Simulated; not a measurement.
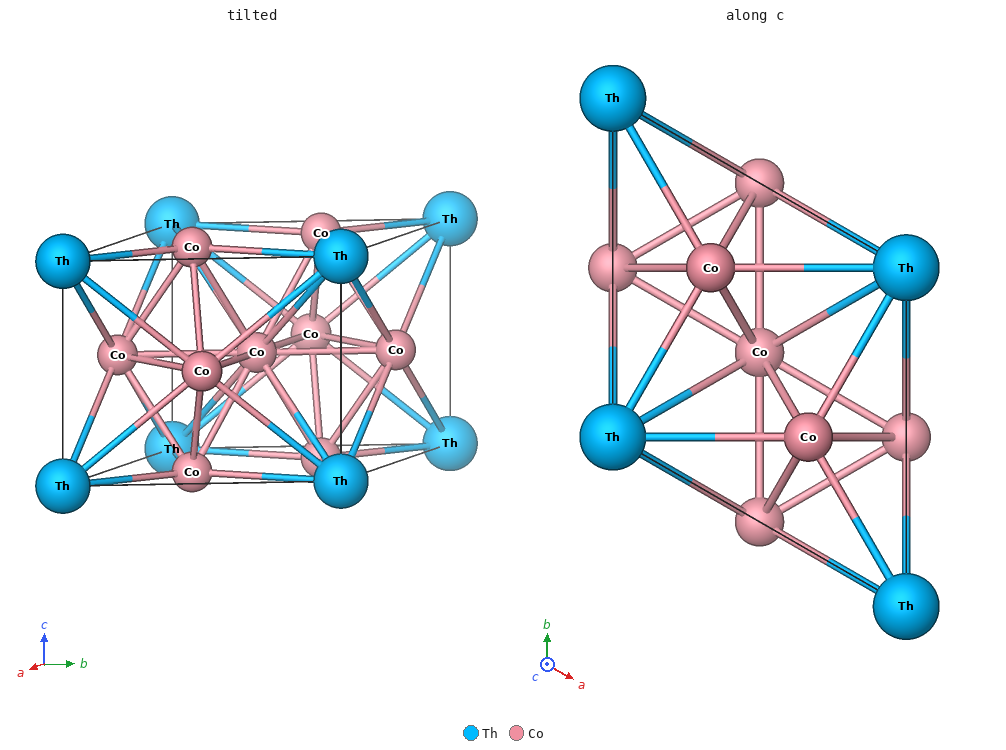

A ball-and-stick picture of a crystal structure, seen slightly off an axis and along the c axis. Lines trace the edges of the conventional unit cell.

ThCo5, CaCu₅ type, space group P6/mmm (No. 191), a = 4.946 Å, b = 4.946 Å, c = 4.012 Å, α = 90.00°, β = 90.00°, γ = 120.00°. Its origin is a structure type known for this compound. Earlier steps of the study, as a rule a relaxation of our own, may have changed the cell and positions, so they can lie some per cent off the listed ones. It went into a calculation with the program.

This one geometry was computed with an electronic-structure code (DFT, plane waves, PAW) at four levels of theory: r2SCAN, PBE with spin-orbit coupling, PBEsol and LDA.

Which level gives the highest pressure at this volume, and what does that say about its equilibrium volume?

Answer. Highest: r2SCAN (-0.5 GPa) and PBE with spin-orbit coupling (-0.3 GPa), which points to the largest equilibrium volume. Lowest, with the smallest volume: LDA (-13.3 GPa). Levels within 0.5 GPa of each other can't be told apart.

How does the band gap change with the level of theory?

Answer. All levels give a metal.

Collect the results in a table.

Answer.
| level | cutoff (eV) | k-mesh of the run's cell | gap (eV) | pressure (GPa) | absolute moment (μB/atom) |
| --- | --- | --- | --- | --- | --- |
| r2SCAN | 500 | 8×8×8 | metal | -0.5 | 1.65 |
| PBE with spin-orbit coupling | 420 | 8×8×8 | metal | -0.3 | 1.30 |
| PBEsol | 420 | 8×8×8 | metal | -7.6 | 1.28 |
| LDA | 420 | 8×8×8 | metal | -13.3 | 1.20 |

Gaps are taken on the k-mesh or band path of each run.

Wall-clock times with 6 atoms in the input, where recorded: LDA single point, 13 s; PBEsol single point, 13 s; r2SCAN single point, 49 s. They ran on 4 threads of Arm Neoverse V2. Launch command: `dft run input.yaml --threads 4 --pin off --max-ram 6144MiB --backend cpu --events-out ev --progress --plain --runs-dir out`. This isn't a like-for-like benchmark. The hosts were shared with other jobs. The program was a development build.
